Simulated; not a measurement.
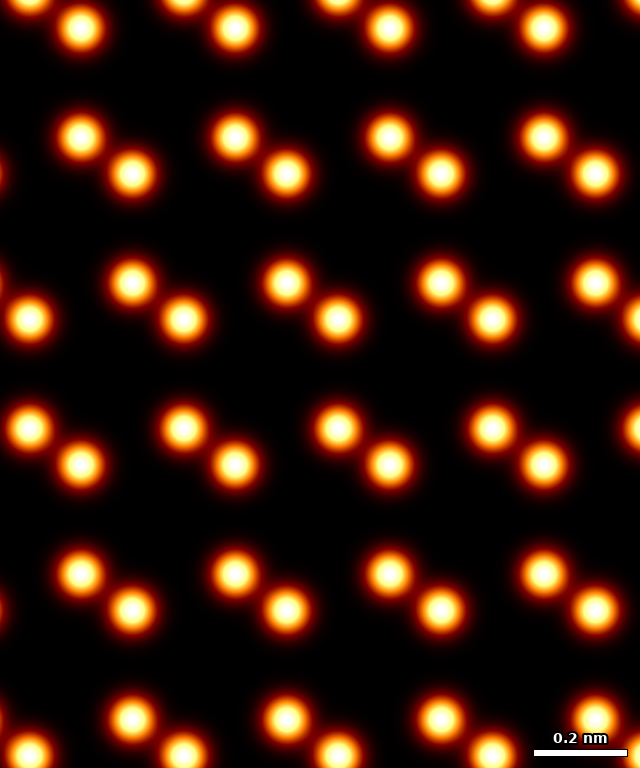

Z-contrast image of Rh. Simulated incoherent Z contrast: every atom adds Z^1.8 spread by a probe of 0.78 Å full width; channelling and multiple scattering are left out.

### Give the net of the columns and its spacings.

The pattern repeats on a centred rectangular net of 3.9 × 5.5 Å.

### What is the plane group of the image?

c2mm: perpendicular mirror lines on a centred net, with further twofold points between them.

### How many columns does the smallest repeating cell hold, and how many levels of brightness?

2 columns in the primitive cell of 10.7 Å², all of one brightness.

The crystal is Rh (Fd-3m, No. 227) seen along [110]. Model: coordinates from a relaxation with DFT, PBE, plane waves (420 eV) with PAW, scalar-relativistic; the starting structure was generated, so it need not be a known form of this composition.

Run time: a run of the PBE relaxation behind this (2 atoms in its input) took 4.8 s of wall time on 2 threads of AMD EPYC 9R45 (Zen 5), with a peak memory of 0.42 GiB. The host was shared, so the time is rough. The program was a development build.
